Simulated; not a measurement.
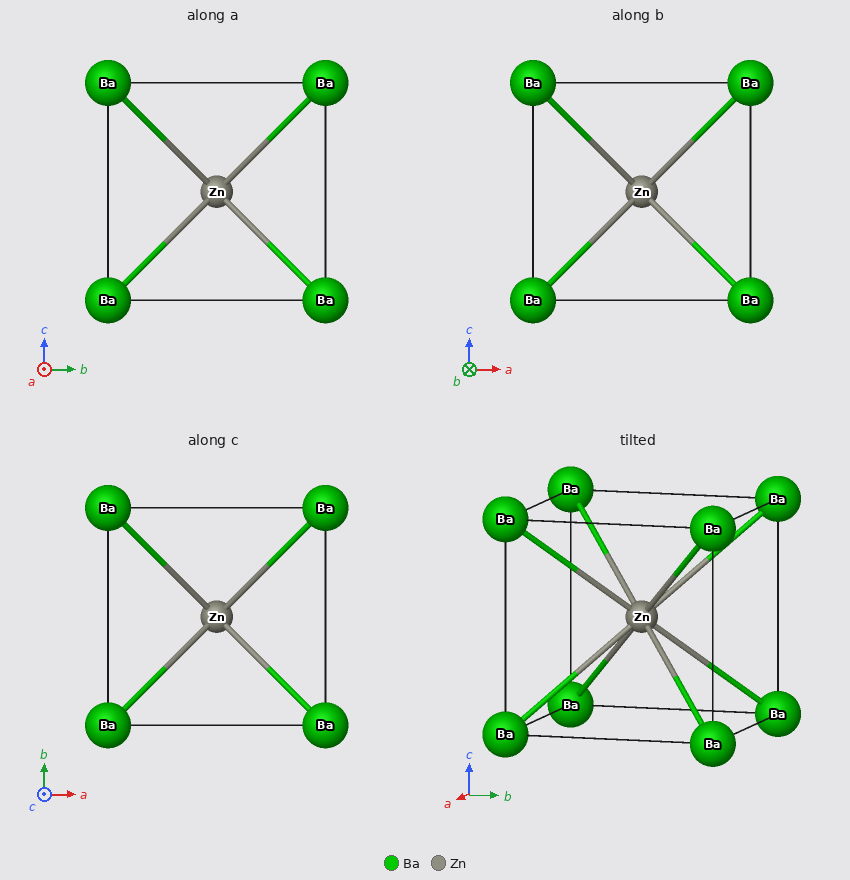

This ball-and-stick model is shown along the a axis, along the b axis, along the c axis and slightly off an axis. Lines trace the edges of the conventional unit cell.

Lattice parameters: a = 4.045 Å, b = 4.045 Å, c = 4.045 Å, α = 90.00°, β = 90.00°, γ = 90.00°.

Put the structure into a table of Wyckoff sites.

Space group Pm-3m (No. 221).
| atom | site | x | y | z |
| --- | --- | --- | --- | --- |
| Ba | 1a | 0.0000 | 0.0000 | 0.0000 |
| Zn | 1b | 0.5000 | 0.5000 | 0.5000 |

The initial geometry was a structure type filled with these elements by a generator (whether the compound takes this form wasn't checked). The cell was then strained or its atoms displaced on purpose. A calculation with the program used it as input.

Timing: the r2SCAN single point behind this (2 atoms in its input) needed 3.3 s on 2 threads of Arm Neoverse V2, with a peak memory of 0.47 GiB. The host was shared, and the program was a development build.
